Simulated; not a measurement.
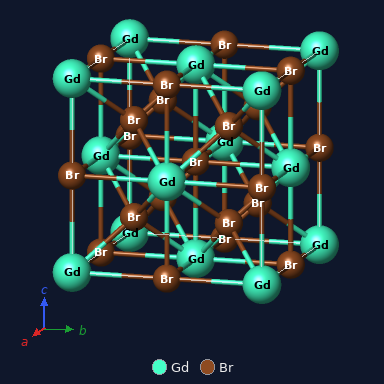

Drawn in the ball-and-stick manner and seen slightly off an axis. The outline marks the conventional unit cell.

GdBr3, D0₃ (BiF₃ or Fe₃Al type), space group Fm-3m (No. 225), a = 7.457 Å, b = 7.457 Å, c = 7.457 Å, α = 90.00°, β = 90.00°, γ = 90.00°. The cell started as a structure type filled with these elements by a generator (whether the compound takes this form wasn't checked). Earlier steps of the study, as a rule a relaxation of our own, may have changed the cell and positions, so they can lie some per cent off the listed ones. The program was used for an electronic-structure calculation on it.

This one geometry was computed with an electronic-structure code (DFT, plane waves, PAW) at five levels of theory: LDA, PBE with spin-orbit coupling, PBE, r2SCAN and PBEsol.

Question: Which level gives the highest pressure at this volume, and what does that say about its equilibrium volume?

Answer: Highest: PBE with spin-orbit coupling (0.0 GPa) and PBE (-0.1 GPa), which points to the largest equilibrium volume. Lowest, with the smallest volume: LDA (-5.0 GPa). Levels within 0.5 GPa of each other can't be told apart.

Question: How does the band gap change with the level of theory?

Answer: PBE with spin-orbit coupling: a gap of 0.16 eV on the k-mesh; LDA: a gap of 0.37 eV on the k-mesh; PBE: a gap of 0.41 eV on the k-mesh; PBEsol: a gap of 0.41 eV on the k-mesh; r2SCAN: a gap of 1.00 eV on the k-mesh.

Question: Collect the results in a table.

Answer:
| level | cutoff (eV) | k-mesh of the run's cell | gap (eV) | pressure (GPa) | absolute moment (μB/atom) |
| --- | --- | --- | --- | --- | --- |
| LDA | 420 | 10×10×10 | 0.37 | -5.0 | 1.75 |
| PBE with spin-orbit coupling | 420 | 10×10×10 | 0.16 | 0.0 | 1.74 |
| PBE | 420 | 10×10×10 | 0.41 | -0.1 | 1.75 |
| r2SCAN | 500 | 10×10×10 | 1.00 | -1.0 | 1.78 |
| PBEsol | 420 | 10×10×10 | 0.41 | -3.2 | 1.75 |

Gaps are taken on the k-mesh, the band path or extra points of each run.

Wall time of the runs with 4 atoms in the input: LDA single point, 13 s; PBEsol single point, 17 s; PBE single point, 20 s; r2SCAN single point, 40 s; PBE single point with spin-orbit coupling, 6 min. They ran on 2 threads of Arm Neoverse V1. Launch command: `dft run input.yaml --threads 2 --pin off --max-ram 2662MiB --backend cpu --events-out ev --progress --plain --runs-dir out`. Each time covers all that its run computed. The hosts were shared with other jobs. The program was a development build.
